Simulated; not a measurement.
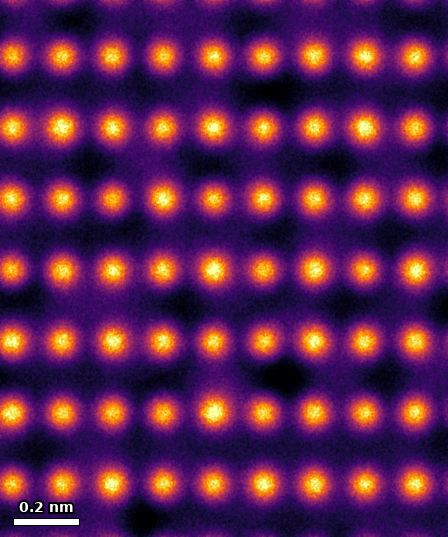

An image along [110] of one of the structures below (computed or model cells, partly hypothetical, each in its standard cell). Simulated incoherent Z contrast: every atom adds Z^1.7 spread by a probe of 0.83 Å full width; channelling and multiple scattering are left out. The probe carries 15 % of its weight in a tail 2.5 times as wide. Shot noise and the speckle of an amorphous layer were added.

A. Ga
Space group Cmce (No. 64). a = 4.570 Å, b = 7.740 Å, c = 4.591 Å, α = 90.00°, β = 90.00°, γ = 90.00°
```
atom  site  symmetry       x       y       z
  Ga    8f       m..  0.5000  0.1563  0.5824
```

B. Hg
Space group R-3m:H (No. 166). a = 3.970 Å, b = 3.970 Å, c = 5.928 Å, α = 90.00°, β = 90.00°, γ = 120.00°
| atom | site | symmetry | x | y | z |
| --- | --- | --- | --- | --- | --- |
| Hg | 3a | -3m | 0.0000 | 0.0000 | 0.0000 |

C. ScIn3
Space group Pm-3m (No. 221). a = 4.475 Å, b = 4.475 Å, c = 4.475 Å, α = 90.00°, β = 90.00°, γ = 90.00°
```tsv
atom	site	symmetry	x	y	z
Sc	1a	m-3m	0.0000	0.0000	0.0000
In	3c	4/mm.m	0.0000	0.5000	0.5000
```

D. Mo
Space group Im-3m (No. 229). a = 3.150 Å, b = 3.150 Å, c = 3.150 Å, α = 90.00°, β = 90.00°, γ = 90.00°
```tsv
atom	site	symmetry	x	y	z
Mo	2a	m-3m	0.0000	0.0000	0.0000
```

Which structure was imaged?

D, Mo. Along [110] the projected cells are A 3.93 × 4.59 Å, 90°; B 2.28 × 3.03 Å, 101°; C 3.16 × 4.47 Å, 90°; D 1.57 × 2.23 Å, 90°. The image repeats as D does.

Structure D: the input geometry of a calculation.

Timing: 3 of the runs behind this took 0.85 to 29 s of wall time each, on 2 to 4 threads (processor not recorded). The program was a development build.
